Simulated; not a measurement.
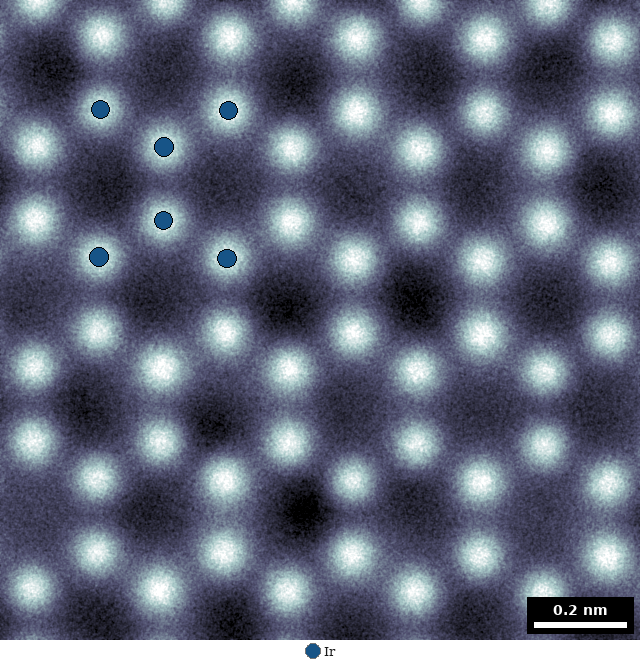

Integrated-DPC-like image of Ir (P6_3/mmc, No. 194) along [001]. Simulated as the projected potential of neutral atoms (B = 0.5 Å²) blurred by a 0.58 Å probe, the thin-sample limit of integrated differential phase contrast. The display is stretched by a gamma of 0.65; percentages refer to the linear signal. Shot noise and the speckle of an amorphous layer were added. Atomic positions: the input geometry of an electronic-structure calculation (not necessarily at equilibrium); the starting structure was generated, so it need not be a known form of this composition.

Coloured dots in one corner mark the columns of the model.

What can be read from this image?

Answer. The columns repeat on a hexagonal net with a repeat of 2.80 Å (plane group p6mm). All columns are alike (Ir). The shortest distance between visible columns is 1.61 Å in projection. Along the beam the structure repeats every 4.53 Å (by the cell; the image doesn't show it).

Time and hardware: the run behind this (2 atoms in its input) took 3.6 s on 2 threads of Arm Neoverse V1. The host was shared, and the program was a development build.
